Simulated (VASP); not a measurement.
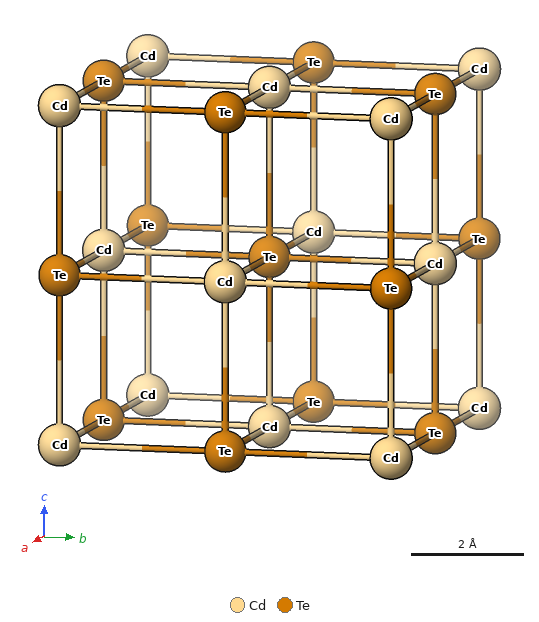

*The starting structure (ball-and-stick view of the cell 4 times as large as that of the calculation, set on its symmetry axes, seen slightly off an axis).*

Near neighbours in the crystal (not all of them lie inside the picture): Cd has 6 Te at 3.07 Å; Te has 6 Cd at 3.07 Å.

**Run report: CdTe, geometry relaxation (part 1 of 2)**

- system: CdTe (2 atoms in the cell)
- method: DFT, plane waves, PAW, settings varied from a PBEsol run (VASP 6.6.1)

The structure was built on a prototype by a generator. Some settings of this run were made unusual or wrong on purpose. The geometry comes from this level: PBE.

**INCAR**
```
SIGMA = 0.020000
EDIFF = 1.00e-07
EDIFFG = -5.00e-03
GGA = PS
IBRION = 2
ISIF = 3
ISMEAR = -1
NBANDS = 16
LASPH = .TRUE.
LCHARG = .FALSE.
LWAVE = .FALSE.
LREAL = .FALSE.
NELM = 62
NSW = 30
ENCUT = 220
PREC = Normal
```

**KPOINTS**
```
KPOINTS created by Atomic Simulation Environment
0
Gamma
6 6 6
0 0 0
```

**POSCAR**
```
Cd Te
 1.0000000000000000
     0.0000000000000000    3.0655637050651565    3.0655637050651565
     3.0655637050651565    0.0000000000000000    3.0655637050651565
     3.0655637050651565    3.0655637050651565    0.0000000000000000
 Cd  Te
   1   1
Cartesian
  0.0000000000000000  0.0000000000000000  0.0000000000000000
  3.0655637050651565  3.0655637050651565  3.0655637050651565
```

Run on 1 CPU thread, shared host.

Launch command:
```bash
mpirun -np 1 vasp_std
```

**OSZICAR**
```
N       E                     dE             d eps       ncg     rms          rms(c)
DAV:   1     0.388866123576E+02    0.38887E+02   -0.55648E+03   592   0.490E+02
DAV:   2    -0.461832620226E+01   -0.43505E+02   -0.42377E+02   664   0.138E+02
DAV:   3    -0.539680805356E+01   -0.77848E+00   -0.77592E+00   584   0.177E+01
DAV:   4    -0.540277505606E+01   -0.59670E-02   -0.59669E-02   680   0.137E+00
DAV:   5    -0.540288007072E+01   -0.10501E-03   -0.10501E-03   592   0.147E-01    0.517E+00
DAV:   6    -0.503829419330E+01    0.36459E+00   -0.77648E-01   552   0.953E+00    0.345E+00
DAV:   7    -0.503362014004E+01    0.46741E-02   -0.10302E-01   568   0.221E+00    0.125E+00
DAV:   8    -0.503387307115E+01   -0.25293E-03   -0.98408E-03   544   0.929E-01    0.506E-01
DAV:   9    -0.503378578480E+01    0.87286E-04   -0.15690E-03   568   0.393E-01    0.389E-02
DAV:  10    -0.503377884813E+01    0.69367E-05   -0.12755E-04   664   0.124E-01    0.241E-02
DAV:  11    -0.503377385039E+01    0.49977E-05   -0.12462E-05   568   0.269E-02    0.133E-02
DAV:  12    -0.503377484266E+01   -0.99227E-06   -0.71366E-07   664   0.882E-03    0.633E-03
DAV:  13    -0.503377474495E+01    0.97711E-07   -0.79987E-08   320   0.291E-03
   1 F= -.50337747E+01 E0= -.50328147E+01  d E =-.503377E+01
       N       E                     dE             d eps       ncg     rms          rms(c)
DAV:   1    -0.777577404134E+02   -0.72724E+02   -0.93223E+02   624   0.288E+02    0.135E+02
DAV:   2    -0.898252868332E+01    0.68775E+02   -0.32332E+02   512   0.210E+02    0.234E+01
DAV:   3    -0.232334853804E+01    0.66592E+01   -0.32612E+01   544   0.703E+01    0.300E+01
DAV:   4    -0.148305641242E+01    0.84029E+00   -0.23421E+00   568   0.840E+00    0.204E+01
DAV:   5    -0.111417114703E+01    0.36889E+00   -0.27651E-01   616   0.322E+00    0.130E+01
DAV:   6    -0.940516032330E+00    0.17366E+00   -0.63100E-01   528   0.379E+00    0.247E+00
DAV:   7    -0.943230999830E+00   -0.27150E-02   -0.24810E-02   616   0.105E+00    0.179E+00
DAV:   8    -0.944849136501E+00   -0.16181E-02   -0.45010E-04   584   0.155E-01    0.138E+00
DAV:   9    -0.947496170112E+00   -0.26470E-02   -0.31974E-03   624   0.493E-01    0.261E-01
DAV:  10    -0.947464832814E+00    0.31337E-04   -0.74992E-05   560   0.596E-02    0.927E-02
DAV:  11    -0.947464064432E+00    0.76838E-06   -0.10379E-05   568   0.174E-02    0.572E-02
DAV:  12    -0.947463129966E+00    0.93447E-06   -0.45987E-07   552   0.588E-03    0.210E-02
DAV:  13    -0.947462670721E+00    0.45925E-06   -0.79682E-08   456   0.184E-03    0.824E-03
DAV:  14    -0.947462594375E+00    0.76346E-07   -0.13370E-08   288   0.101E-03
   2 F= -.94746259E+00 E0= -.94592962E+00  d E =0.408631E+01
       N       E                     dE             d eps       ncg     rms          rms(c)
DAV:   1    -0.317376575716E+02   -0.30790E+02   -0.60902E+02   568   0.306E+02    0.573E+01
DAV:   2    -0.110058365407E+02    0.20732E+02   -0.41068E+01   528   0.578E+01    0.259E+01
DAV:   3    -0.701596727796E+01    0.39899E+01   -0.36683E+00   616   0.209E+01    0.237E+01
DAV:   4    -0.562233524643E+01    0.13936E+01   -0.21011E+00   560   0.158E+01    0.739E+00
DAV:   5    -0.559525596569E+01    0.27079E-01   -0.11034E-01   544   0.287E+00    0.109E+00
DAV:   6    -0.559456532456E+01    0.69064E-03   -0.15765E-02   608   0.168E+00    0.699E-01
DAV:   7    -0.559381084798E+01    0.75448E-03   -0.28323E-03   528   0.640E-01    0.388E-01
DAV:   8    -0.559375506263E+01    0.55785E-04   -0.21840E-04   544   0.152E-01    0.400E-02
DAV:   9    -0.559375991220E+01   -0.48496E-05   -0.28335E-05   560   0.486E-02    0.281E-02
DAV:  10    -0.559376013210E+01   -0.21990E-06   -0.13674E-06   600   0.112E-02    0.831E-03
DAV:  11    -0.559376000327E+01    0.12884E-06   -0.69931E-07   584   0.998E-03    0.411E-03
DAV:  12    -0.559376013735E+01   -0.13408E-06   -0.53674E-08   312   0.157E-03    0.190E-03
DAV:  13    -0.559376016264E+01   -0.25292E-07   -0.90152E-09   280   0.932E-04
   3 F= -.55937602E+01 E0= -.55925288E+01  d E =-.559985E+00
       N       E                     dE             d eps       ncg     rms          rms(c)
DAV:   1    -0.560305514490E+01   -0.92950E-02   -0.14335E-01   616   0.397E+00    0.554E-01
DAV:   2    -0.559627124269E+01    0.67839E-02   -0.12985E-02   560   0.143E+00    0.218E-01
DAV:   3    -0.559544953213E+01    0.82171E-03   -0.16273E-03   608   0.408E-01    0.163E-01
DAV:   4    -0.559539930994E+01    0.50222E-04   -0.90199E-05   520   0.688E-02    0.388E-02
DAV:   5    -0.559539918491E+01    0.12503E-06   -0.10539E-05   520   0.421E-02    0.138E-02
DAV:   6    -0.559540015144E+01   -0.96654E-06   -0.32738E-06   608   0.190E-02    0.506E-03
DAV:   7    -0.559539979612E+01    0.35533E-06   -0.15175E-07   312   0.445E-03    0.193E-03
DAV:   8    -0.559539939639E+01    0.39973E-06   -0.39349E-08   264   0.204E-03    0.104E-03
DAV:   9    -0.559539943520E+01   -0.38808E-07   -0.56289E-09   256   0.876E-04
   4 F= -.55953994E+01 E0= -.55941297E+01  d E =-.561625E+00
       N       E                     dE             d eps       ncg     rms          rms(c)
DAV:   1    -0.559694400348E+01   -0.15446E-02   -0.28350E-02   616   0.178E+00    0.247E-01
DAV:   2    -0.559560564166E+01    0.13384E-02   -0.25535E-03   560   0.634E-01    0.978E-02
DAV:   3    -0.559544112589E+01    0.16452E-03   -0.32311E-04   600   0.182E-01    0.736E-02
DAV:   4    -0.559543329294E+01    0.78330E-05   -0.17981E-05   520   0.306E-02    0.177E-02
DAV:   5    -0.559543400576E+01   -0.71282E-06   -0.22023E-06   520   0.194E-02    0.608E-03
DAV:   6    -0.559543429585E+01   -0.29009E-06   -0.68315E-07   592   0.886E-03    0.225E-03
DAV:   7    -0.559543417463E+01    0.12122E-06   -0.34290E-08   256   0.216E-03    0.109E-03
DAV:   8    -0.559543400529E+01    0.16934E-06   -0.87028E-09   256   0.960E-04    0.842E-04
DAV:   9    -0.559543402119E+01   -0.15901E-07   -0.13459E-09   256   0.436E-04
   5 F= -.55954340E+01 E0= -.55941467E+01  d E =-.561659E+00
       N       E                     dE             d eps       ncg     rms          rms(c)
DAV:   1    -0.559707800257E+01   -0.16440E-02   -0.31753E-02   616   0.188E+00    0.260E-01
DAV:   2    -0.559559164405E+01    0.14864E-02   -0.28147E-03   560   0.663E-01    0.104E-01
DAV:   3    -0.559540519155E+01    0.18645E-03   -0.36783E-04   600   0.195E-01    0.779E-02
DAV:   4    -0.559538657792E+01    0.18614E-04   -0.20366E-05   512   0.323E-02    0.189E-02
DAV:   5    -0.559538424520E+01    0.23327E-05   -0.27125E-06   520   0.216E-02    0.627E-03
DAV:   6    -0.559538413850E+01    0.10671E-06   -0.83058E-07   584   0.102E-02    0.210E-03
DAV:   7    -0.559538420291E+01   -0.64417E-07   -0.47385E-08   256   0.262E-03
   6 F= -.55953842E+01 E0= -.55941155E+01  d E =0.498183E-04
       N       E                     dE             d eps       ncg     rms          rms(c)
DAV:   1    -0.559607519724E+01   -0.69106E-03   -0.11384E-02   616   0.113E+00    0.156E-01
DAV:   2    -0.559553955395E+01    0.53564E-03   -0.10219E-03   560   0.401E-01    0.620E-02
DAV:   3    -0.559547320531E+01    0.66349E-04   -0.13019E-04   600   0.116E-01    0.465E-02
DAV:   4    -0.559547104975E+01    0.21556E-05   -0.72100E-06   520   0.194E-02    0.112E-02
DAV:   5    -0.559547166907E+01   -0.61932E-06   -0.89267E-07   520   0.124E-02    0.389E-03
DAV:   6    -0.559547183281E+01   -0.16374E-06   -0.27702E-07   464   0.567E-03    0.153E-03
DAV:   7    -0.559547176025E+01    0.72563E-07   -0.14869E-08   256   0.143E-03
   7 F= -.55954718E+01 E0= -.55941919E+01  d E =-.377391E-04
```

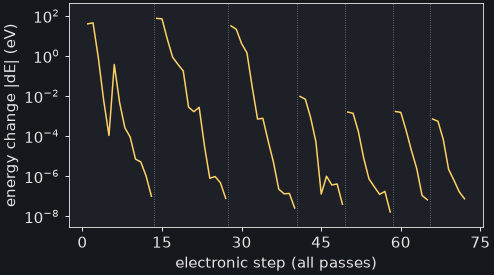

*Convergence of the self-consistent field: energy change |dE| against the electronic step. Each stretch between dotted lines is the SCF of one geometry step of a relaxation.*

The 7 ionic steps take 7 to 14 electronic steps each. The density is held fixed in the first few steps, and dE rises again when its update begins.

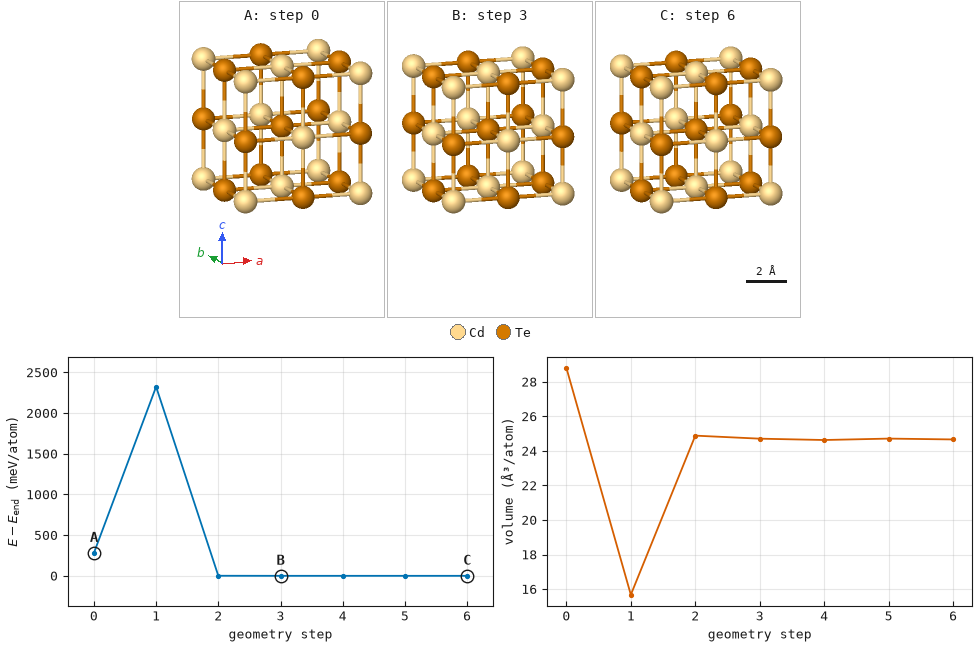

*Frames of the relaxation (ball-and-stick view of the cell 4 times as large as that of the calculation, set on its symmetry axes, seen slightly off an axis) above the curves, on which the letters mark them (steps are counted from 0).*

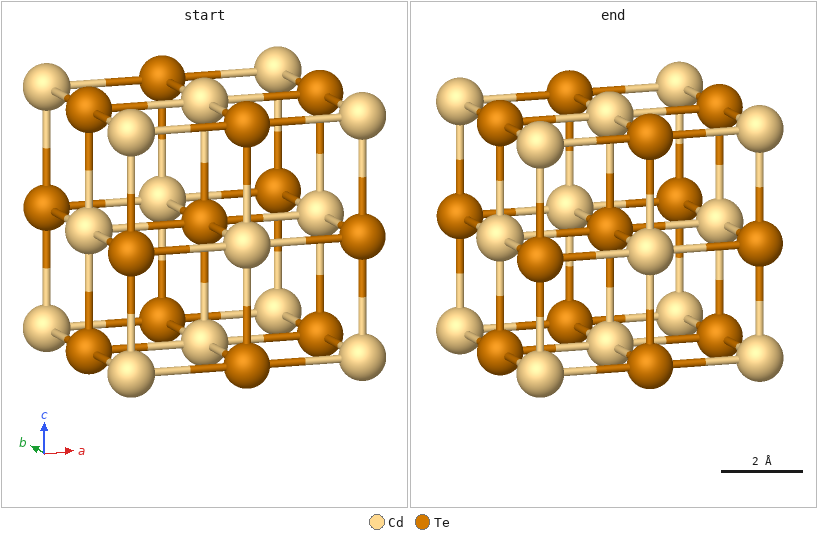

*Before (left) and after (right) the relaxation, at one scale (ball-and-stick view of the cell 4 times as large as that of the calculation, set on its symmetry axes, seen slightly off an axis).*

The energy falls by 281 meV per atom in 6 geometry steps. All forces vanish by symmetry, so only the cell relaxes. No atom moves by more than 0.005 Å relative to the cell. The volume changes by −14.4 %, with a = b = c 6.131 → 5.822 Å (−5.0 %). Among the contacts that change: Cd1–Te2 3.066 → 2.911 Å. The space group stays Fm-3m (No. 225). (Atoms are counted from 1 in the order of the input.)

Timing: the VASP run behind this (2 atoms in its input) took 22 s (wall time) on one MPI rank of Intel Xeon Platinum 8488C. The machine was shared, so the time is rough.
